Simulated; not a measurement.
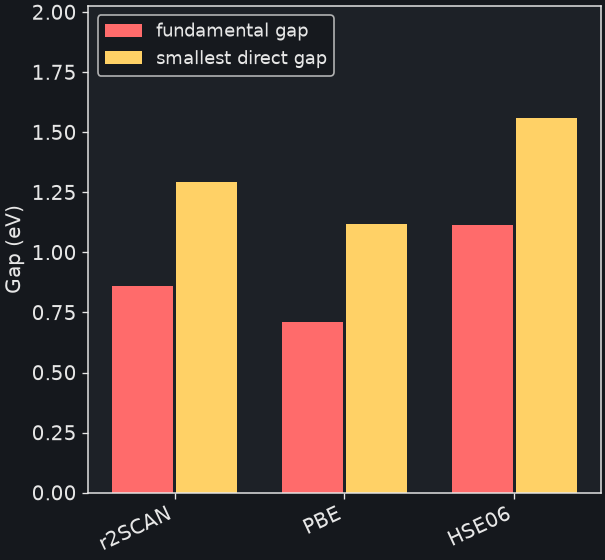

Gaps of Te₂Pt (slab), 3 atoms in the cell, 1T monolayer type, at several levels of theory on one cell (plane waves and PAW; edges over the mesh and the special points).

How does the gap depend on the level, and does its kind change?

In rising order: PBE 0.71 eV, r2SCAN 0.86 eV and HSE06 1.11 eV. It is indirect at every level.

Timing: 3 timed runs behind this (inputs of 3 atoms) took 6.1 s to 3 min of wall time each, on 4 threads of Arm Neoverse V1. The hosts were shared, and the program was a development build.
